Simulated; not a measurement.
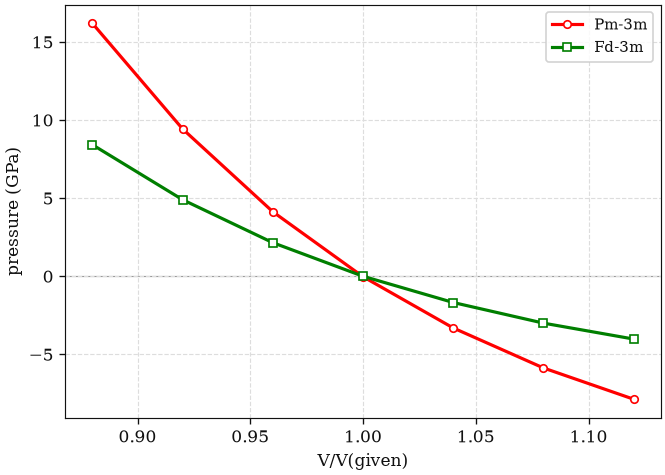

Computed with an electronic-structure code: plane-wave DFT, scalar-relativistic PAW made under PBE with cores redone for the functional, no dispersion; the given relaxed cell is scaled uniformly, energy at zero smearing counts from the unscaled cell, pressure at the given Fermi-Dirac smearing is positive in compression. Level: revPBE, no spin polarisation.

```csv
setting,value
wave cutoff,420 eV
smearing width,0.1 eV
```

**Figure.** Pressure against V/V(given), with one curve for each structure, for Cu.

Settings that differ: Pm-3m: k mesh 14×14×14; Fd-3m: k mesh 11×11×11; V(given) differs: Pm-3m 14.35 Å³/atom, Fd-3m 19.88 Å³/atom.

The fitted equilibrium volumes, smallest first, are Pm-3m 14.34, Fd-3m 19.87 Å³/atom. The fitted bulk moduli, smallest first, are Fd-3m 47.4, Pm-3m 92.3 GPa. For Pm-3m, the pressure falls from 16.19 GPa at V/V(given) 0.88 to −7.87 GPa at 1.12, and changes sign near 1.00. For Fd-3m, the pressure falls from 8.42 GPa at V/V(given) 0.88 to −4.02 GPa at 1.12, and changes sign near 1.00.

Input of one of the runs behind the figure:
```
crystal:
  lattice:
    - [0.0, 2.5960420049, 2.5960420049]
    - [2.5960420049, 0.0, 2.5960420049]
    - [2.5960420049, 2.5960420049, 0.0]
  atoms:
    - { symbol: Cu, position: [0.125, 0.125, 0.125] }
    - { symbol: Cu, position: [0.875, 0.875, 0.875] }
hamiltonian:
  xc: revpbe
  pseudopotentials:
    kind: paw
    paw:
      Cu: "pseudopotentials/Cu.paw"
basis:
  ecutwfc: 420
  fft_grid_basis: typed
kpoints:
  mp_grid: { grid: [11, 11, 11], shift: [0, 0, 0] }
magnetization:
  spin_polarized: false
scf:
  occupations: { method: fermi_dirac, width: 0.1 }
  lower_state_search: "off"
output:
  stress: true
  write_density: true
  write_potential: true
  elf: true
  volumetric_format: npy
```

Time and hardware: 14 timed runs behind this (revPBE equation of state) took 0.82 to 1.8 s of wall time each (median 1.4 s), on 2 threads of Arm Neoverse V2 (where recorded). Some hosts were shared with other jobs. The program was a development build.
